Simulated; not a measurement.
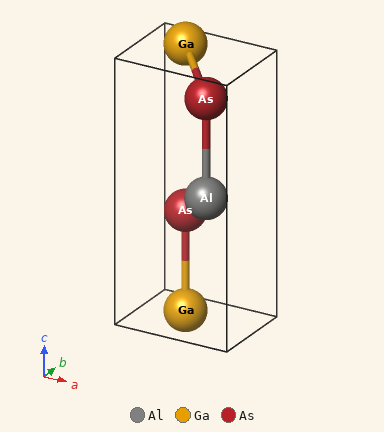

Crystal structure, ball-and-stick style, seen slightly off an axis. The conventional unit cell is drawn as a box. Cell: a = 4.05 Å, b = 4.05 Å, c = 6.66 Å, α = 90.00°, β = 90.00°, γ = 120.00°.

The structure was taken from a structure type filled with these elements by a generator (whether the compound takes this form wasn't checked). Earlier steps of the study may have refined or changed the cell and positions. The program was used for an electronic-structure calculation on it.

Q: Characterise what is shown.

A: The solid is AlGaAs$_{2}$. It belongs to space group P3m1 (No. 156) and has a primitive hexagonal lattice. Counting shared atoms by their share gives 1 Al, 1 Ga, 2 As, or 4 atoms. Each Al has four As in a tetrahedral arrangement at about 2.5 Å. Ga is coordinated by four As in a tetrahedral arrangement at about 2.5 Å. As takes two kinds of site: 1b with three Al and one Ga in a tetrahedral arrangement (about 2.5 Å to Al, 2.5 Å to Ga); 1c with three Ga and one Al in a tetrahedral arrangement (about 2.5 Å to Ga, 2.5 Å to Al). The bonds build a three-dimensional framework.

Setup: DFT PBE, scalar-relativistic, plane waves, PAW; a kinetic-energy cutoff of 420 eV, k-grid 12×12×4, Gaussian smearing of 0.02 eV, no spin polarisation.

Q: What is the band gap, if any?

A: A semiconductor at this level, with a gap of 0.60 eV, direct.

Q: What net charge does each kind of atom have (Bader)?

A: Al +1.95 e; Ga +0.69 e; As -1.64 to -1.00 e.

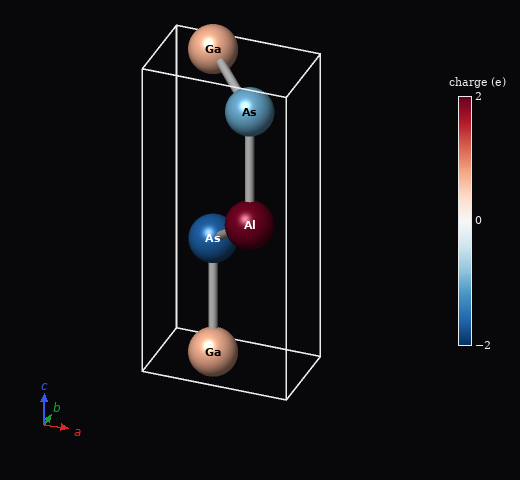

The atoms coloured by those charges. The run's cell of 4 atoms is drawn.

Q: Has the structure come to rest?

A: Yes. All forces vanish to within 0.01 eV/Å. The pressure is 0.0 GPa, close to zero.

The PBE single point behind this (4 atoms in its input) needed 2 min of wall time on one thread of Intel Xeon at 2.7 GHz, with a peak memory of 0.65 GiB. Command: `dft run input.yaml --threads 1 --pin off --max-ram 2560MiB --backend cpu --events-out ev --progress --plain --runs-dir out`. The host was shared, so the time is rough. The program was a development build.
